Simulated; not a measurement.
## Two runs on SiO₂

System: SiO₂ (P6₄22, 9 atoms in the cell).
Method of run 1: DFT PBE, scalar-relativistic, plane waves, PAW, no spin polarisation.

The structure was made by a generator, so it may or may not be a known phase. Text and figures count atoms from 1; the logs count them from 0 in places.

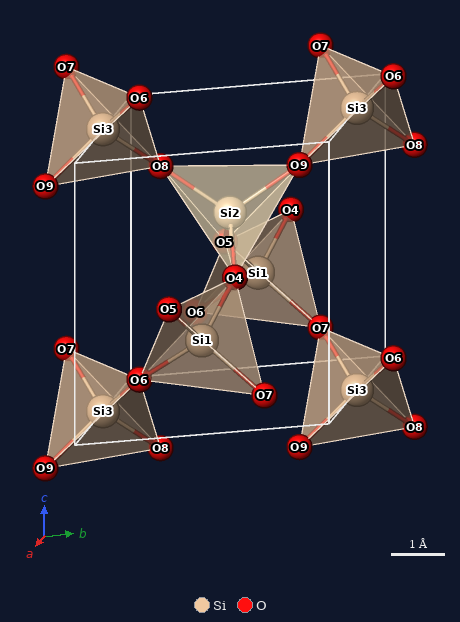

**Figure 1.** The input geometry (polyhedral view of the cell of the calculation, seen slightly off an axis; polyhedra are completed across the faces of the cell; atoms are numbered from 1 in the order of the input).

### Input file, run 1
```yaml
crystal:
  lattice:
    - [5.1057904048, 0.0, 0.0]
    - [-2.5528952024, 4.4217441969, 0.0]
    - [0.0, 0.0, 5.5850493868]
  atoms:
    - { symbol: Si, position: [0.0, 0.5, 0.3333333333] }
    - { symbol: Si, position: [0.5, 0.5, 0.6666666667] }
    - { symbol: Si, position: [0.5, 0.0, 0.0] }
    - { symbol: O, position: [0.7919415711, 0.5838831423, 0.5] }
    - { symbol: O, position: [0.2080584289, 0.4161168577, 0.5] }
    - { symbol: O, position: [0.7919415711, 0.2080584289, 0.1666666667] }
    - { symbol: O, position: [0.2080584289, 0.7919415711, 0.1666666667] }
    - { symbol: O, position: [0.4161168577, 0.2080584289, 0.8333333333] }
    - { symbol: O, position: [0.5838831423, 0.7919415711, 0.8333333333] }
basis:
  ecutwfc: 420
kpoints:
  mp_grid: { grid: [6, 6, 4] }
hamiltonian:
  xc: pbe
scf:
  occupations: { method: gaussian, width: 0.02 }
output:
  forces: true
  stress: true
  eigenvalues: true
relax:
  adjacent_minimum: "off"
  f_tol: 0.01
  max_steps: 80
  cell: { stress_tol: 0.05 }
```

Launched with:
```bash
dft run input.yaml --threads 1 --pin off --max-ram 2560MiB --backend cpu --events-out ev --progress --plain --runs-dir out
```

Hardware: 1 thread of Arm Neoverse V2, 24 GiB of memory available, shared host.

### Output, shortened to warnings, some set-up lines, iterations and results (run 1)
```
Basis set: ecut = 420 eV, 2485 PW (Γ), exchange–correlation on 72×72×80 points (8 copies of the dense FFT grid, shifted against one another)
Symmetry: 12 space group operations
k-points: 21 of 144 (time reversal used)
Initial density: superposition of atomic densities (neutral atoms: chi_scale 0, normalization atom), corrected by the library's trained network
[...]
SCF iter   1: F=—  HF=-5322.189273 eV  |F-HF|=—  |Δ(HF+E_count)|=         —  Δρ=1.66e-3  dr2=2.17e-3  ethr=1.77e-3  ⟨swp⟩=7.0  Hψ=3694  notcnv=0  defer=1
SCF iter   2: F=—  HF=-5322.192011 eV  |F-HF|=—  |Δ(HF+E_count)|=   2.74e-3  Δρ=5.67e-4  dr2=1.95e-4  ethr=4.53e-6  ⟨swp⟩=3.0  Hψ=1787  notcnv=0  defer=46
SCF iter   3: F=—  HF=-5322.192424 eV  |F-HF|=—  |Δ(HF+E_count)|=   4.13e-4  Δρ=2.10e-4  dr2=3.55e-5  ethr=4.05e-7  ⟨swp⟩=3.0  Hψ=1229  notcnv=0  defer=46
SCF iter   4: F=—  HF=-5322.192431 eV  |F-HF|=—  |Δ(HF+E_count)|=   7.31e-6  Δρ=3.52e-5  dr2=1.58e-6  ethr=7.40e-8  ⟨swp⟩=2.0  Hψ=1026  notcnv=0  defer=46
SCF iter   5: F=—  HF=-5322.192433 eV  |F-HF|=—  |Δ(HF+E_count)|=   1.57e-6  Δρ=9.73e-6  dr2=1.13e-7  ethr=3.29e-9  ⟨swp⟩=2.9  Hψ=1304  notcnv=0  defer=46
[... 5 lines ...]
SCF iter   3: F=—  HF=-5322.192433 eV  |F-HF|=—  |Δ(HF+E_count)|=   4.57e-9  Δρ=7.98e-7  dr2=1.14e-9  ethr=8.39e-12  ⟨swp⟩=2.0  Hψ=1002  notcnv=0
SCF iter   4: F=—  HF=-5322.192433 eV  |F-HF|=—  |Δ(HF+E_count)|=   1.63e-9  Δρ=8.05e-7  dr2=6.63e-10  ethr=2.38e-12  ⟨swp⟩=2.0  Hψ=1071  notcnv=0
SCF iter   5: F=-5322.192433 eV  HF=-5322.192433 eV  |F-HF|=4.55e-12  |Δ(HF+E_count)|=  2.20e-10  Δρ=6.83e-8  dr2=5.35e-12  ethr=1.00e-12  ⟨swp⟩=3.3  Hψ=2946  notcnv=0
SCF 2 converged in 5 iterations: F = -5322.192433 eV  dr2 = 5.35e-12
relax step   2: F+E_penalty+E_count = -5322.19243299 eV  Δ(F+E_penalty+E_count) = -3.065e-9 eV  max|allowed force component| = 2.103e-3 eV/Å  Δτ_max = 0.0000 Å  P = +0.001 …
basis re-selected at this cell: Δ(F+E_penalty+E_count) = -3.065e-9 eV, ΔP = -0.000 GPa vs the last step (what re-selecting the basis moved, of the pressure what is left beyond the Pulay correction that the steps carried, after the strain that the cell walked since its last selection, with what the …
SCF converged after 5 iterations
Free energy (F): -5322.192433 eV
Harris-Foulkes:  -5322.192433 eV  (|F-HF|=4.55e-12)
Internal energy: -5322.192433 eV  (E = F + TS)
E sigma→0 (E₀):  -5322.192433 eV
Fermi energy:    4.413463 eV
--- Per-component energies (eV) ---
  E_band       = -250.325416
  E_kinetic    = 1204.569776
  E_local      = -3194.884011  (includes V_loc(G=0)·N_el)
  E_nonlocal   = 359.421127
  E_hartree    = 1159.896993
  E_xc         = -611.451231
  E_vxc        = -709.551982  (∫ρ·V_xc dr)
  E_paw        = -2493.639443  (= ΣΔE_a)
  E_vpaw       = -229.689931  (= ΣTr[D̂ρ^β])
  E_aug_tail   = 0.015601  (compensation charges beyond the density's cutoff)
  E_ewald      = -1746.121246
  E_smearing   = -0.000000  (= −TS)
  E_closure    = -0.000000  (closes the sum)
  Σ components = -5322.192433   (vs F -5322.192433, Δ=0.00e0)
--- Forces (eV/Å), atoms counted from 1 ---
  atom   1  Si     0.00000000     0.00000000    -0.00000000
  atom   2  Si    -0.00000000     0.00000000     0.00000000
  atom   3  Si     0.00000000    -0.00000000    -0.00000000
  atom   4  O     -0.00000000     0.00210310     0.00000000
  atom   5  O      0.00000000    -0.00210310     0.00000000
  atom   6  O      0.00182134    -0.00105155     0.00000000
  atom   7  O     -0.00182134     0.00105155     0.00000000
  atom   8  O     -0.00182134    -0.00105155    -0.00000000
  atom   9  O      0.00182134     0.00105155    -0.00000000
  max |Σ_I F_I| component: 3.12e-17 eV/Å
--- Stress (GPa, compression-positive) ---
        0.000937      -0.000000       0.000000
       -0.000000       0.000937       0.000000
       -0.000000       0.000000       0.002442
  P = ⅓ Tr σ = 0.0014 GPa (0.014 kbar)
--- Relaxed structure (1 steps of the walk, 1 accepted, 1 SCFs on fresh bases) ---
  F+E_penalty+E_count = -5322.19243299 eV   max|allowed force component| = 2.103e-3 eV/Å   (the final SCF, on the basis selected at the relaxed cell)
  cell:  # Å, volume = 126.0909 Å³
    - [5.10579040476788, 0.0, 0.0]
    - [-2.55289520238394, 4.421744196927816, 0.0]
[...]
```

The input of run 2 differs as follows (lines with − go, lines with + come):
```diff
-  ecutwfc: 420
+  ecutwfc: "18.4 Ry"
+  algorithm: density_mixing
```

How does run 2 compare with run 1?

The free energy of run 2 is 1247.8 meV per atom higher, which comes mainly from the change of cutoff or grids; a solver setting shouldn't move a converged energy. The gap on the mesh goes from 5.55 to 5.28 eV. The volume per atom goes from 14.01 to 14.12 Å³. More plane waves can only lower the energy of a fixed Hamiltonian, so the higher cutoff gives the lower value. The SCF takes 83 iterations over all geometry steps against 11. On the same kind of shared host run 2 took about 3.7 times as long.

### Output, shortened to warnings, some set-up lines, iterations and results (run 2)
```
Warning: basis.ecutwfc = 250.34475346308957 eV is below the records' recommended 420 eV, and the density's cutoff is lower with it unless basis.ecutrho_ratio is high enough to keep the records' density cutoff: compare with a run at a higher cutoff
Basis set: ecut = 250.34475346308957 eV, 1143 PW (Γ), exchange–correlation on 54×54×60 points (8 copies of the dense FFT grid, shifted against one another)
Symmetry: 12 space group operations
k-points: 21 of 144 (time reversal used)
Initial density: superposition of atomic densities (neutral atoms: chi_scale 0, normalization atom), corrected by the library's trained network
[...]
SCF iter   1: F=—  HF=-5311.254005 eV  |F-HF|=—  |Δ(HF+E_count)|=         —  Δρ=5.14e-2  dr2=1.06e0  ethr=1.77e-3  ⟨swp⟩=6.8  Hψ=3573  notcnv=0  defer=1
SCF iter   2: F=—  HF=-5310.974129 eV  |F-HF|=—  |Δ(HF+E_count)|=   2.80e-1  Δρ=1.70e-2  dr2=8.31e-2  ethr=1.77e-3  ⟨swp⟩=2.4  Hψ=1465  notcnv=0  defer=44
SCF iter   3: F=—  HF=-5310.998018 eV  |F-HF|=—  |Δ(HF+E_count)|=   2.39e-2  Δρ=8.44e-3  dr2=1.92e-2  ethr=1.73e-4  ⟨swp⟩=2.0  Hψ=794  notcnv=0  defer=44
SCF iter   4: F=—  HF=-5311.007055 eV  |F-HF|=—  |Δ(HF+E_count)|=   9.04e-3  Δρ=1.74e-4  dr2=1.64e-5  ethr=4.00e-5  ⟨swp⟩=3.3  Hψ=1314  notcnv=0  defer=44
SCF iter   5: F=—  HF=-5311.006362 eV  |F-HF|=—  |Δ(HF+E_count)|=   6.93e-4  Δρ=3.60e-5  dr2=1.45e-6  ethr=3.41e-8  ⟨swp⟩=2.0  Hψ=1029  notcnv=0  defer=44
[... 109 lines ...]
SCF iter   3: F=—  HF=-5310.962387 eV  |F-HF|=—  |Δ(HF+E_count)|=   3.19e-8  Δρ=3.63e-6  dr2=5.59e-9  ethr=6.40e-11  ⟨swp⟩=2.0  Hψ=1066  notcnv=0
SCF iter   4: F=—  HF=-5310.962387 eV  |F-HF|=—  |Δ(HF+E_count)|=   5.16e-9  Δρ=1.40e-6  dr2=1.00e-9  ethr=1.16e-11  ⟨swp⟩=2.0  Hψ=1013  notcnv=0
SCF iter   5: F=-5310.962387 eV  HF=-5310.962387 eV  |F-HF|=3.64e-12  |Δ(HF+E_count)|=  1.27e-11  Δρ=2.20e-7  dr2=3.16e-11  ethr=1.00e-12  ⟨swp⟩=3.1  Hψ=2828  notcnv=0
SCF 18 converged in 5 iterations: F = -5310.962387 eV  dr2 = 3.16e-11
relax step  18: F+E_penalty+E_count = -5310.96238697 eV  Δ(F+E_penalty+E_count) = +7.740e-3 eV  max|allowed force component| = 4.299e-5 eV/Å  Δτ_max = 0.0000 Å  P = +0.003 …
basis re-selected at this cell: Δ(F+E_penalty+E_count) = +7.740e-3 eV, ΔP = +0.004 GPa vs the last step (what re-selecting the basis moved, of the pressure what is left beyond the Pulay correction that the steps carried, after the strain that the cell walked since its last selection, with what the …
SCF converged after 5 iterations
Free energy (F): -5310.962387 eV
Harris-Foulkes:  -5310.962387 eV  (|F-HF|=3.64e-12)
Internal energy: -5310.962387 eV  (E = F + TS)
E sigma→0 (E₀):  -5310.962387 eV
Fermi energy:    4.215849 eV
--- Per-component energies (eV) ---
  E_band       = -255.831387
  E_kinetic    = 1245.061203
  E_local      = -3168.446854  (includes V_loc(G=0)·N_el)
  E_nonlocal   = 317.430709
  E_hartree    = 1144.929967
  E_xc         = -624.338300
  E_vxc        = -726.153057  (∫ρ·V_xc dr)
  E_paw        = -2478.344081  (= ΣΔE_a)
  E_vpaw       = -213.667879  (= ΣTr[D̂ρ^β])
  E_aug_tail   = 0.084432  (compensation charges beyond the density's cutoff)
  E_ewald      = -1747.339465
  E_smearing   = -0.000000  (= −TS)
  E_closure    = 0.000000  (closes the sum)
  Σ components = -5310.962387   (vs F -5310.962387, Δ=0.00e0)
--- Forces (eV/Å), atoms counted from 1 ---
  atom   1  Si    -0.00000000     0.00000000     0.00000000
  atom   2  Si     0.00000000     0.00000000    -0.00000000
  atom   3  Si     0.00000000    -0.00000000    -0.00000000
  atom   4  O      0.00000000    -0.00004299     0.00000000
  atom   5  O     -0.00000000     0.00004299     0.00000000
  atom   6  O     -0.00003723     0.00002150    -0.00000000
  atom   7  O      0.00003723    -0.00002150     0.00000000
  atom   8  O      0.00003723     0.00002150    -0.00000000
  atom   9  O     -0.00003723    -0.00002150     0.00000000
  max |Σ_I F_I| component: 1.82e-17 eV/Å
--- Stress (GPa, compression-positive) ---
       -0.018916      -0.000000       0.000000
       -0.000000      -0.018916      -0.000000
       -0.000000       0.000000       0.047512
  P = ⅓ Tr σ = 0.0032 GPa (0.032 kbar)
--- Relaxed structure (12 steps of the walk, 12 accepted, 6 SCFs on fresh bases) ---
  F+E_penalty+E_count = -5310.96238697 eV   max|allowed force component| = 4.299e-5 eV/Å   (the final SCF, on the basis selected at the relaxed cell)
  cell:  # Å, volume = 127.0435 Å³
    - [5.117575959802811, 0.0, 9.18397443792038e-33]
[...]
```

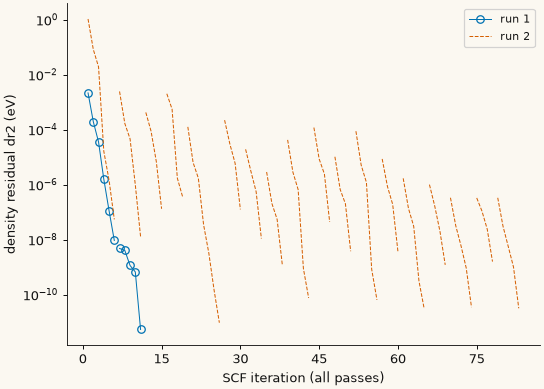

**Figure 2.** Convergence of the two runs: density residual dr2 against the SCF iteration. A break in a curve parts two SCF passes. Run 1 takes 11 iterations in all, and run 2 takes 83.

### The two runs side by side

| quantity | run 1 | run 2 |
| --- | --- | --- |
| outcome | converged | converged |
| free energy per atom (eV) | −591.3547 | −590.1069 |
| gap on the mesh (eV) | 5.55 | 5.28 |
| pressure (GPa) | 0.00 | 0.00 |
| volume per atom (Å³) | 14.01 | 14.12 |
| largest force (eV/Å) | 0.002 | 0.000 |
| SCF iterations | 11 | 83 |
| irreducible k-points | 21 | 21 |
| wall time (shared host) | 15 s | 54 s |

For run 2: These settings are looser than, or depart from, a standard set-up, so the numbers are not reference values for this system. Warnings: the cutoff is below the recommended one.
